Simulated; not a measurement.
Structure (in its standard cell), coordinates from a relaxation with DFT, revPBE, plane waves (420 eV) with PAW, scalar-relativistic; the starting structure was generated, so it need not be a known form of this composition:

```
CELL_PARAMETERS angstrom
2.79376 0.00000 0.00000
-1.39688 2.41947 0.00000
0.00000 0.00000 9.85379
ATOMIC_POSITIONS crystal
W 0.00000 0.00000 0.00000
W 0.00000 0.00000 0.50000
W 0.33333 0.66667 0.25000
W 0.66667 0.33333 0.75000
```

Q: Predict the [100] zone-axis pattern (80 kV, kinematic, B = 0.8 Å²).

A: The spots form a rectangular net whose two shortest vectors correspond to d = 9.85 Å and 2.42 Å, 90.0° apart. They are 0 0 1 (itself extinct) and 0 1 0. The pattern has symmetry 2mm. A screw axis and a glide plane both extinguish reflections such as 0 0 1, 0 0 3, 0 0 5; reflections such as 0 3 5, 0 3 7 are allowed by the space group but vanish because the atoms sit on special positions; reflections such as 0 0 2, 0 0 6, 0 0 10 are allowed by the space group alone, but for these atoms absent or too weak to see.

Strongest reflections with d > 0.92 Å, one of each family (|F|² from tabulated Gaussian fits of the electron scattering factors, times a small damping for the curvature of the Ewald sphere):

```json
{"hkl": "0 0 4", "d (Å)": "2.463", "I (strongest = 100)": "100"}
{"hkl": "0 1 2", "d (Å)": "2.172", "I (strongest = 100)": "45"}
{"hkl": "0 0 8", "d (Å)": "1.232", "I (strongest = 100)": "23"}
{"hkl": "0 1 1", "d (Å)": "2.350", "I (strongest = 100)": "17"}
{"hkl": "0 1 6", "d (Å)": "1.359", "I (strongest = 100)": "17"}
{"hkl": "0 1 3", "d (Å)": "1.948", "I (strongest = 100)": "12"}
```

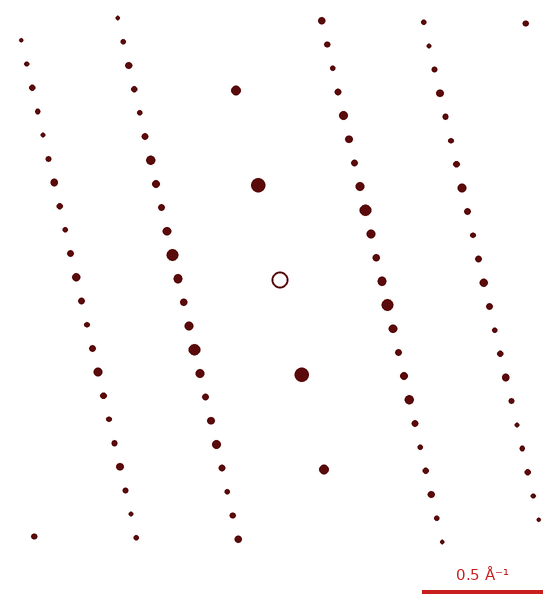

Calculated pattern, seen from the source side with [100] pointing towards the source.

Run time: the revPBE relaxation behind this (4 atoms in its input) needed 17 s (wall time) on 2 threads of Arm Neoverse V2. The host was shared, so the time is rough. The program was a development build.
